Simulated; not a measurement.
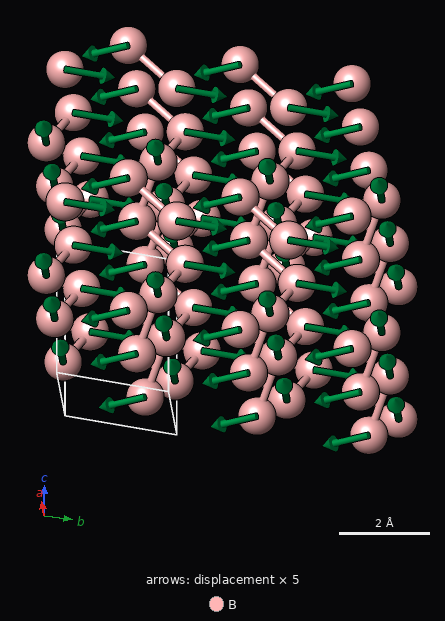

A relaxation of a crystal of B (built on the trigonal selenium_152 type) (coarse preliminary run). The starting structure is drawn; green arrows show the displacements (the part carried along by the change of the cell is left out), 5 times their true length.

Style: ball-and-stick. Shown: the cell of the calculation, repeated 3 × 3 × 2 with one cell outlined, from a free direction.

Case: trigonal selenium type (P3_121, No. 152).

Level of theory: DFT PBEsol, scalar-relativistic, plane waves, PAW.

The input:
```yaml
crystal:
  lattice:
    - [2.791248457, 0.0, 0.0]
    - [-1.3956242285, 2.417292072, 0.0]
    - [0.0, 0.0, 3.1667648111]
  atoms:
    - { symbol: B, position: [0.2254, 0.0, 0.3333333333] }
    - { symbol: B, position: [0.0, 0.2254, 0.6666666667] }
    - { symbol: B, position: [0.7746, 0.7746, 0.0] }
basis:
  ecutwfc: 420
kpoints:
  mp_grid: { grid: [9, 9, 6] }
hamiltonian:
  xc: pbesol
scf:
  occupations: { method: gaussian, width: 0.1 }
  lower_state_search: "off"
output:
  forces: true
  stress: true
  eigenvalues: true
relax:
  adjacent_minimum: "off"
  f_tol: 0.04
  max_steps: 70
  cell: { stress_tol: 0.4 }
```

What happened in the run?

The energy falls by 611 meV per atom in 10 accepted moves (13 points after the start). The largest force component goes from 4.8 to 0.011 eV/Å. Pressure: 33.53 GPa at the start and −0.15 GPa at the end. The line search rejected the trial step at point 7 of the run, counted from 0. The SCF was repeated twice at an unchanged geometry on a basis and grid sized afresh for the cell, which shifted the energy by 9.2 meV per atom at most. The largest moves relative to the cell, 0.26 Å, are those of B1, B2 and B3. B1 goes along +a. The drawn cell changes as follows: a = b 2.791 → 2.358 Å (−15.5 %), c 3.167 → 3.917 Å (+23.7 %); the volume changes by −11.8 %. Some distances before and after: B1–B2 1.517 → 1.890 Å, B1–B2 (another image) 2.196 → 1.884 Å. The space group (tolerance 0.01 Å) goes from P3_121 (No. 152) to R-3m (No. 166). The run took of the order of 13 core-seconds on a shared host.
